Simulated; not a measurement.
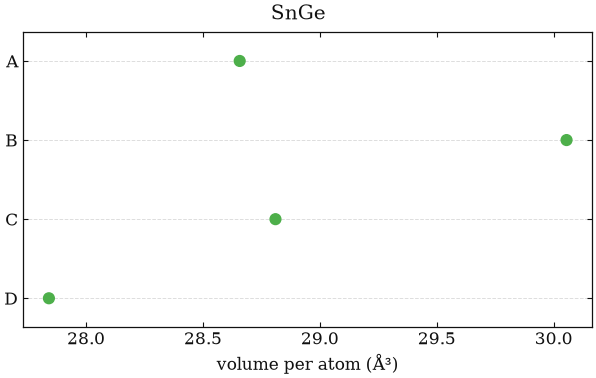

The picture above shows the volume per atom by functional for SnGe. The labels are replaced by letters. In alphabetical order the cases are: LDA; PBE; PBEsol; r2SCAN.

How it was computed, with an electronic-structure code: relaxed lattice of one prototype by several density functionals, zero stress, symmetry kept, spin-unpolarised plane waves.

prototype zincblende; atoms in cell 2; periodic directions 3.

Q: Which letter stands for which functional?

A: A: PBEsol (28.7 Å³); B: PBE (30.1 Å³); C: r2SCAN (28.8 Å³); D: LDA (27.8 Å³).

Cost: 4 timed runs behind this (inputs of 2 atoms) took 7 to 20 s of wall time each, on 2 threads (processor not recorded). The program was a development build.
